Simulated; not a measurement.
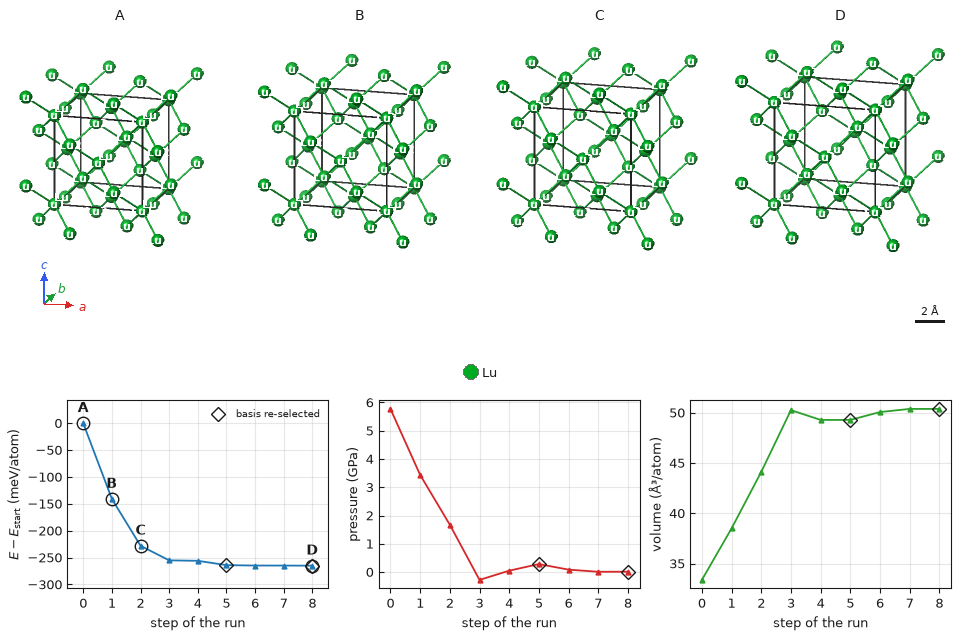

Frames of a relaxation of a crystal of Lu (a generated structure, set up in Fd-3m), marked on the history of the run. The picture is a ball-and-stick view of the conventional cell (4 times the calculation's cell), seen slightly off an axis. Lengths and directions refer to the drawn axes.

Case: cell and atoms relaxed from a first guess.

Method: DFT, PBE, PAW with the program's default frozen-core files, scalar-relativistic.

Input
```yaml
crystal:
  lattice:
    - [0.0, 3.2195088072, 3.2195088072]
    - [3.2195088072, 0.0, 3.2195088072]
    - [3.2195088072, 3.2195088072, 0.0]
  atoms:
    - { symbol: Lu, position: [0.0, 0.0, 0.0] }
    - { symbol: Lu, position: [0.25, 0.25, 0.25] }
kpoints:
  mp_grid: { grid: [11, 11, 11] }
scf:
  occupations: { method: fermi_dirac, width: 0.03 }
hamiltonian:
  xc: pbe
  pseudopotentials: { kind: paw }
output:
  forces: true
  stress: true
relax:
  f_tol: 0.005
  max_steps: 80
  cell: {}
```

Command:
```bash
dft run input.yaml --threads 1 --pin off --max-ram 2048MiB --backend cpu --events-out ev --progress --plain --runs-dir out
```

**What happens along the run?**

After 6 accepted moves (8 points after the start) the energy has fallen by 265 meV per atom. All forces vanish by symmetry, so only the cell relaxes. Pressure: 5.77 GPa at the start and 0.01 GPa at the end. The SCF was repeated twice at an unchanged geometry on a basis and grid sized afresh for the cell, which shifted the energy by 8.0 meV per atom at most. The atoms keep their places relative to the cell (all moves are under 0.005 Å). The volume changes by +51.0 %, with a = b = c 6.439 → 7.387 Å (+14.7 %). Some distances before and after: Lu1–Lu2 2.788 → 3.198 Å. The space group stays Fd-3m (No. 227). The run took about 80 core-seconds on a shared host. From step 0 to 1: volume +15.3 %, energy −141 meV per atom. From step 1 to 2: volume +14.6 %, energy −87.1 meV per atom. From step 2 to 8: volume +14.2 %, energy −37.1 meV per atom.

```tsv
step	E − E(0), meV/atom	pressure, GPa	volume, Å³/atom	note
0	0.00	5.77	33.371	
1	-140.86	3.44	38.493	
2	-227.92	1.67	44.115	
3	-255.15	-0.28	50.258	
4	-256.00	0.05	49.282	
5	-264.02	0.28	49.282	same geometry, new basis
6	-264.78	0.09	50.067	
7	-264.82	0.01	50.378	
8	-265.01	0.01	50.378	same geometry, new basis
```
